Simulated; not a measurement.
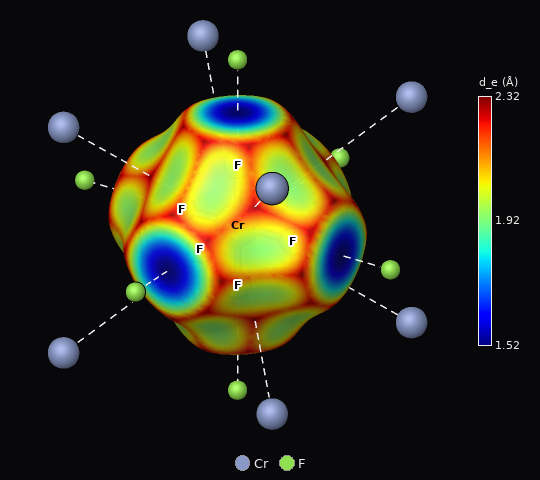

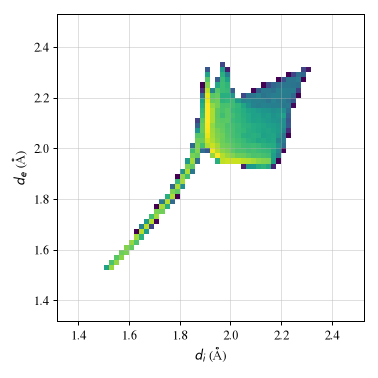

Hirshfeld surface computed for the CrF$_{6}$ molecule in CrF6 (Im-3m, No. 229), coloured by d_e. Dashed lines lead to the closest neighbours outside. The second picture is its fingerprint plot, coloured by area on a logarithmic scale (dark little, yellow much).

The surface is where the fragment's share of the procrystal density (the sum of the densities of spherically averaged neutral Hartree-Fock atoms) equals one half. d_i and d_e are the distances from the surface to the nearest nucleus inside and outside. Van der Waals radii (Alvarez): Cr 2.45 Å, F 1.46 Å.

Origin of the cell: the input geometry of an electronic-structure calculation (not necessarily at equilibrium); the starting structure was generated, so it need not be a known form of this composition.

```
Cr F
1.0
     6.52853    0.00000    0.00000
     0.00000    6.52853    0.00000
     0.00000    0.00000    6.52853
Cr F
2 12
Direct
  0.00000 0.00000 0.00000
  0.50000 0.50000 0.50000
  0.26725 0.00000 0.00000
  0.73275 0.00000 0.00000
  0.00000 0.26725 0.00000
  0.00000 0.73275 0.00000
  0.00000 0.00000 0.26725
  0.00000 0.00000 0.73275
  0.76725 0.50000 0.50000
  0.23275 0.50000 0.50000
  0.50000 0.76725 0.50000
  0.50000 0.23275 0.50000
  0.50000 0.50000 0.76725
  0.50000 0.50000 0.23275
```

> Which contact with the surroundings is the closest relative to the atoms' sizes?

F···F at 3.04 Å, 104 % of the sum of the van der Waals radii.

> How is the surface shared among contacts (both directions of a pair summed)?

F···F 100 %.

> Give the size and shape of the surface.

It encloses about 133 Å³, has an area of about 132 Å² and a globularity of 0.96 (1 for a sphere).

> Where does the fingerprint reach closest to the origin?

The smallest d_i + d_e is about 3.0 Å, which belongs to the shortest contact, F···F at 3.04 Å; d_e runs from 1.52 to 2.32 Å.

Timing: the PBE single point behind this (7 atoms in its input) took 74 s on one thread of Intel Xeon Platinum 8488C (Sapphire Rapids), with a peak memory of 0.6 GiB. Launch command: `dft run input.yaml --threads 1 --pin off --max-ram 2048MiB --backend cpu --events-out ev --progress --plain --runs-dir out`. The host was shared, and the program was a development build.
